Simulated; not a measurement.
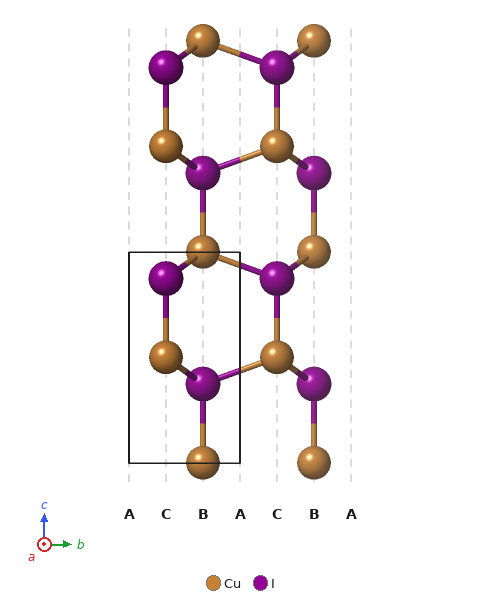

Projection along an edge of the hexagonal mesh, stacking direction c upwards. The dashed lines mark the three columns A (0, 0), B (1/3, 2/3) and C (2/3, 1/3). The sequence starts with the first layer at or above the cell's origin.

System CuI; source of the atomic positions: coordinates from a relaxation with DFT, PBE, PAW with the program's default frozen-core files, scalar-relativistic; the starting structure was generated, so it need not be a known form of this composition.

Give the sequence of layers in one repeat, with element and column.

Cu(B) – I(B) – Cu(C) – I(C) (four layers in 7.06 Å).

How are the I layers alone stacked?

I layers alone: BC, the hexagonal close-packed type.

Which positions between or in the I layers do the other atoms fill?

Cu: two tetrahedral sites (per hexagonal cell).

What short polytype symbol fits?

Polytype symbol 2H, the symbol of a tetrahedral polytype (number of double layers in the repeat and lattice).

Heights of the layers:

```
layer  atoms (column)  height (Å)  to next (Å)
    1           Cu(B)        0.01         2.63
    2            I(B)        2.64         0.90
    3           Cu(C)        3.54         2.63
    4            I(C)        6.17         0.90
```

The run behind this (4 atoms in its input) needed 2 min on one thread (processor not recorded). The program was a development build.
